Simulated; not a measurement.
Consider KLuS$_{2}$ (cell with a defect).

Input

```
crystal:
  lattice:
    - [-3.973817099, -4.5885687454, -7.3497959567]
    - [-1.9869085495, 5.7357109279, -7.3497959591]
    - [5.9607256486, -1.1471421876, -7.3497959575]
  atoms:
    - { symbol: Lu, position: [0.358147606, 0.9298478067, 0.2137532735] }
    - { symbol: K, position: [0.2142857143, 0.3571428571, 0.9285714286] }
    - { symbol: K, position: [0.0714285714, 0.7857142857, 0.6428571429] }
    - { symbol: K, position: [0.9285714286, 0.2142857143, 0.3571428571] }
    - { symbol: K, position: [0.7857142857, 0.6428571429, 0.0714285714] }
    - { symbol: K, position: [0.6428571429, 0.0714285714, 0.7857142857] }
    - { symbol: K, position: [0.5, 0.5, 0.5] }
    - { symbol: K, position: [0.853416212, 0.4338716282, 0.7159752868] }
    - { symbol: Lu, position: [0.7142857143, 0.8571428571, 0.4285714286] }
    - { symbol: Lu, position: [0.5714285714, 0.2857142857, 0.1428571429] }
    - { symbol: Lu, position: [0.4285714286, 0.7142857143, 0.8571428571] }
    - { symbol: Lu, position: [0.2857142857, 0.1428571429, 0.5714285714] }
    - { symbol: Lu, position: [0.1428571429, 0.5714285714, 0.2857142857] }
    - { symbol: Lu, position: [0.0, 0.0, 0.0] }
    - { symbol: S, position: [0.5900319996, 0.161460571, 0.4471748567] }
    - { symbol: S, position: [0.4471748567, 0.5900319996, 0.161460571] }
    - { symbol: S, position: [0.3043177139, 0.0186034281, 0.8757462853] }
    - { symbol: S, position: [0.1670744353, 0.4431270237, 0.5888253621] }
    - { symbol: S, position: [0.0186034281, 0.8757462853, 0.3043177139] }
    - { symbol: S, position: [0.8720811279, 0.306456408, 0.0163722604] }
    - { symbol: S, position: [0.7359859722, 0.7297032537, 0.7353003163] }
    - { symbol: S, position: [0.1242537147, 0.6956822861, 0.9813965719] }
    - { symbol: S, position: [0.9850364316, 0.1241823097, 0.6983593516] }
    - { symbol: S, position: [0.8379512665, 0.5534361203, 0.4100463366] }
    - { symbol: S, position: [0.6956822861, 0.9813965719, 0.1242537147] }
    - { symbol: S, position: [0.5587570923, 0.4060066403, 0.8413363023] }
    - { symbol: S, position: [0.4099680004, 0.838539429, 0.5528251433] }
    - { symbol: S, position: [0.2671108576, 0.2671108576, 0.2671108576] }
  host:
    lattice:
      - [1.9869085495, 1.1471421876, 7.3497959575]
      - [-1.9869085495, 1.1471421876, 7.3497959575]
      - [0.0, -2.2942843701, 7.3497959583]
    atoms:
      - { symbol: K, position: [0.5, 0.5, 0.5] }
      - { symbol: Lu, position: [0.0, 0.0, 0.0] }
      - { symbol: S, position: [0.2671108576, 0.2671108576, 0.2671108576] }
      - { symbol: S, position: [0.7328891424, 0.7328891424, 0.7328891424] }
basis:
  ecutwfc: 420
  xc_grid: 2
kpoints:
  mp_grid: { grid: [2, 2, 2], shift: [0.5, 0.5, 0.5] }
hamiltonian:
  xc: pbe
scf:
  occupations: { method: gaussian, width: 0.02 }
output:
  forces: true
  stress: false
  eigenvalues: true
  charged_corrections: { defect_position: [0.85714286, 0.42857143, 0.71428571] }
  write_density: true
  write_potential: true
  elf: true
  volumetric_format: npy
relax:
  adjacent_minimum: "off"
  f_tol: 0.03
  max_steps: 40
```

Run with:

```sh
dft run input.yaml --threads 8 --pin off --max-ram 14336MiB --backend cpu --events-out ev --progress --plain --runs-dir out
```

The fields are those of the relaxed geometry.

Built by placing these elements on a known structure type.

These are results of DFT PBE, scalar-relativistic, plane waves, PAW, not measurements.

Q: What can the converged valence pseudo-density and electron localisation function tell about the bonding?

A: K–S (3.07 Å): ρ at the midpoint is about 0.12 e/Å³; the ELF peaks at about 0.90 in the valence shell of S, 0.8 Å from its nucleus, and drops to about 0.05 between the two atoms: a closed-shell, largely ionic contact.

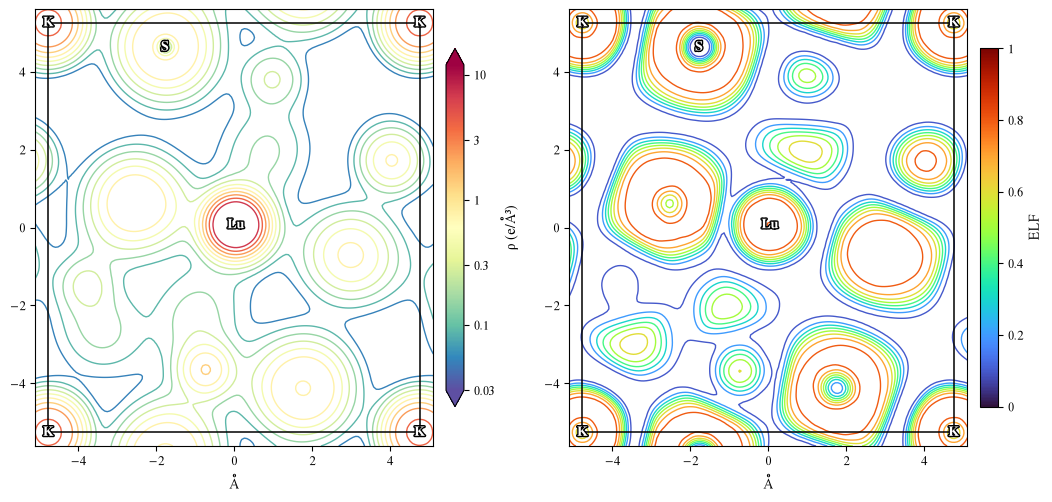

Computed valence pseudo-density and electron localisation function on the (101) plane of the calculation cell, in this order. Atoms just off the plane (Lu, 0.8 Å away, K, 0.9 Å away and S, 0.3 Å away) can leave unmarked features too.

Core electrons are frozen (PAW), and the valence fields are smoothed inside the atomic spheres.

Timing: the PBE relaxation behind this (28 atoms in its input) took 39 s on 8 threads of AMD EPYC 9R45 (Zen 5), with a peak memory of 2.8 GiB. The machine was shared, so the time is rough. The program was a development build.
